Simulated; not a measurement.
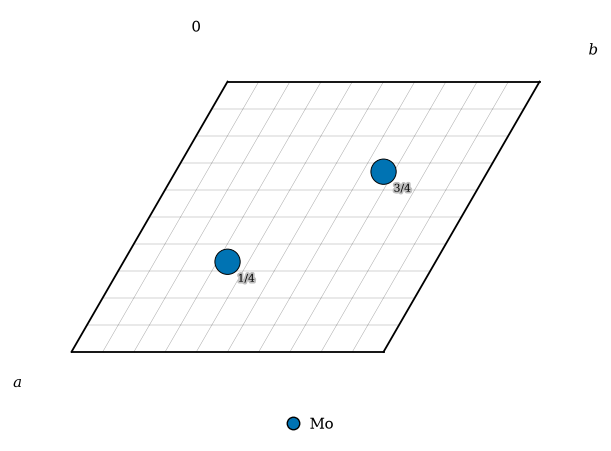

Plan of a unit cell projected along c (a down the page, b across); the numbers are heights as fractions of c, and atoms on the cell's edges are repeated. The grid marks tenths of a and b. Source: the input geometry of an electronic-structure calculation (not necessarily at equilibrium); the starting structure was generated, so it need not be a known form of this composition. Symmetry computed with spglib at a tolerance of 0.002 Å; standard conventional cell.

a = 2.735 Å, b = 2.735 Å, c = 4.933 Å, α = 90.00°, β = 90.00°, γ = 120.00°.

**What does the cell contain?**

2 Mo: Mo, Z = 2.

**Give the fractional coordinates of all atoms, to two places.**

| atom | x | y | z |
| --- | --- | --- | --- |
| Mo | 0.33 | 0.67 | 0.75 |
| Mo | 0.67 | 0.33 | 0.25 |

The r2SCAN single point behind this (2 atoms in its input) needed 30 s on 2 threads (processor not recorded). The program was a development build.
